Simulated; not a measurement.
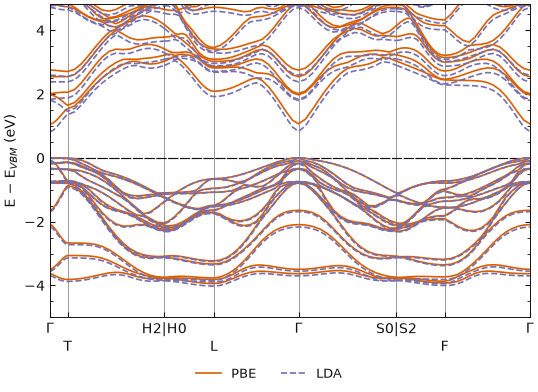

Band structures of Mg₂Cd₃Te₅, space group R3m (No. 160), 10 atoms in the cell, by two methods on the same cell. Each is counted from its own valence-band top.

Q: How do the methods compare?

A: PBE gives a gap of 1.07 eV along the path and LDA gives a gap of 0.83 eV along the path. Over the top 3 filled bands the two differ by 0.01 eV on average.

Settings. PBE: DFT PBE, scalar-relativistic, plane waves, PAW, no spin polarisation, 6×6×6 k mesh, 420 eV cutoff, Gaussian smearing of 0.02 eV. LDA: DFT LDA, scalar-relativistic, plane waves, PAW, no spin polarisation, 6×6×6 k mesh, 420 eV cutoff.

The structure is an invented one, so it need not be a known or stable phase. Spin-orbit coupling is left out, which matters for Te.

Time and hardware: of two timed runs behind this (inputs of 10 atoms), the shorter needed 1.7 min of wall time and the longer 1.8 min, on 4 threads of Intel Xeon 6975P-C (Granite Rapids). The hosts were shared with other jobs. The program was a development build.
